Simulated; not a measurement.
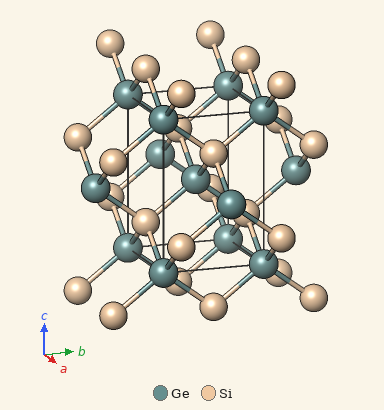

We look at a ball-and-stick model of the crystal slightly off an axis. The frame is the conventional unit cell; atoms at its boundary are shown with their periodic copies. Atoms just outside the outline that bond to atoms inside are added.

SiGe, space group I-4m2 (No. 119), a = 3.801 Å, b = 3.801 Å, c = 5.663 Å, α = 90.00°, β = 90.00°, γ = 90.00°. It goes back to a structure type filled with these elements by a generator (whether the compound takes this form wasn't checked). The cell was then strained or its atoms displaced on purpose. A calculation with the program used it as input.

This one geometry was computed with an electronic-structure code (DFT, plane waves, PAW) at three levels of theory: PBE, r2SCAN and HSE06. It was relaxed with r2SCAN and then strained.

Question: Which level gives the highest pressure at this volume, and what does that say about its equilibrium volume?

Answer: Highest: PBE (6.0 GPa), which points to the largest equilibrium volume. Lowest, with the smallest volume: r2SCAN (3.7 GPa) and HSE06 (4.1 GPa). Levels within 0.5 GPa of each other can't be told apart.

Question: How does the band gap change with the level of theory?

Answer: PBE: a gap of 0.24 eV, indirect; r2SCAN: a gap of 0.43 eV, indirect; HSE06: a gap of 0.81 eV, indirect.

Question: Collect the results in a table.

Answer:
| level | cutoff (eV) | k-mesh of the run's cell | gap (eV) | pressure (GPa) |
| --- | --- | --- | --- | --- |
| PBE | 420 | 8×8×8 | 0.24 | 6.0 |
| r2SCAN | 500 | 8×8×8 | 0.43 | 3.7 |
| HSE06 | 420 | 6×6×6 | 0.81 | 4.1 |

Gaps are taken on the k-mesh, the band path or extra points of each run.

Wall-clock times with 2 atoms in the input: PBE single point, 0.85 s; r2SCAN single point, 1.7 s; HSE06 single point, 21 s. They ran on 4 threads (processor not recorded). Launch command: `dft run input.yaml --threads 4 --pin off --max-ram 3686MiB --backend cpu --events-out ev --progress --plain --runs-dir out`. The times give a sense of scale, and aren't a controlled comparison. The program was a development build.
